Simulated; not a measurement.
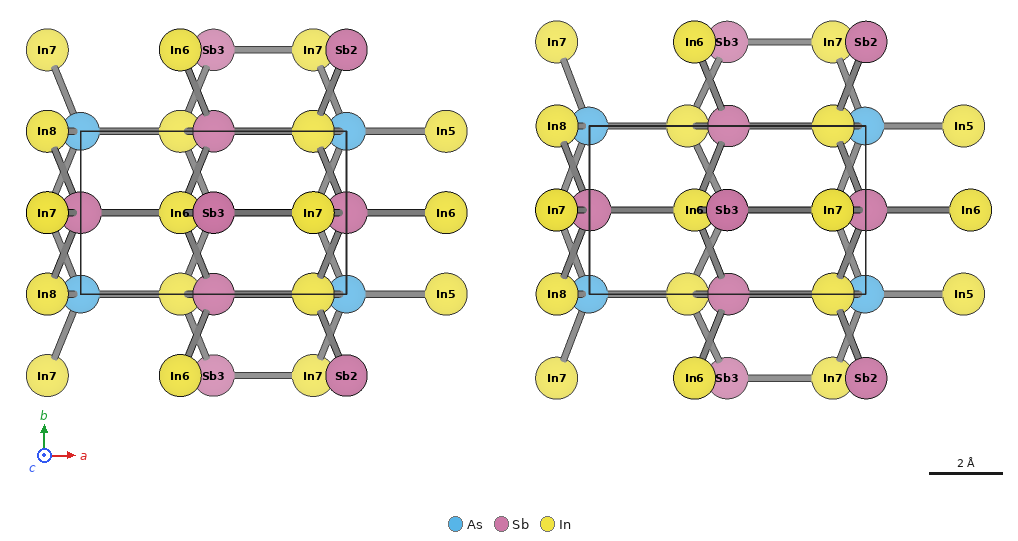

Two geometries of a crystal of In4Sb3As (a generated structure, set up in Pm), drawn at one scale. One is the start of a relaxation, the other its converged end. The picture is a ball-and-stick view of the cell of the calculation, seen along the c axis.

Method: DFT, PBE, plane waves, PAW. (plane-wave cutoff 420 eV; k-point mesh 4 × 6 × 4; occupations fermi dirac; smearing width 0.02 eV; no spin polarisation; cell and atoms relaxed; force threshold 0.005 eV/Å)

Q: Which one is relaxed?

A: The right one is the relaxed one. The atom that moves furthest relative to the cell is an In atom (0.15 Å along −a). Largest moves by element: In 0.15 Å, Sb 0.05 Å, As 0.03 Å. The drawn cell changes as follows: a 7.287 → 7.567 Å (+3.8 %), b 4.463 → 4.607 Å (+3.2 %), c 7.729 → 7.969 Å (+3.1 %); the volume changes by +10.5 %. Near-neighbour distances that change, for instance: In–Sb 2.733 → 2.899 Å, In–Sb 2.733 → 2.866 Å, In–Sb 2.733 → 2.840 Å, As–In 2.733 → 2.704 Å. Bond angles that change, for instance: In–As–In 109.5° → 113.9°, As–In–As 109.5° → 113.9°, Sb–In–Sb 109.5° → 105.2°. The space group stays Pm (No. 6). After 4 accepted moves (5 points after the start) the energy has fallen by 72.6 meV per atom. Largest force component: 0.97 eV/Å at the start, 0.0048 eV/Å at the end. Pressure: 5.30 GPa at the start and −0.02 GPa at the end. At 1 point the geometry stayed and the basis and grid were re-selected for the new cell (energy shift of 0.6 meV per atom at most each time). Cost: 65 s on 4 threads of Intel(R) Xeon(R) Platinum 8488C (Sapphire Rapids), with other jobs on the host, peak memory 1.1 GiB.
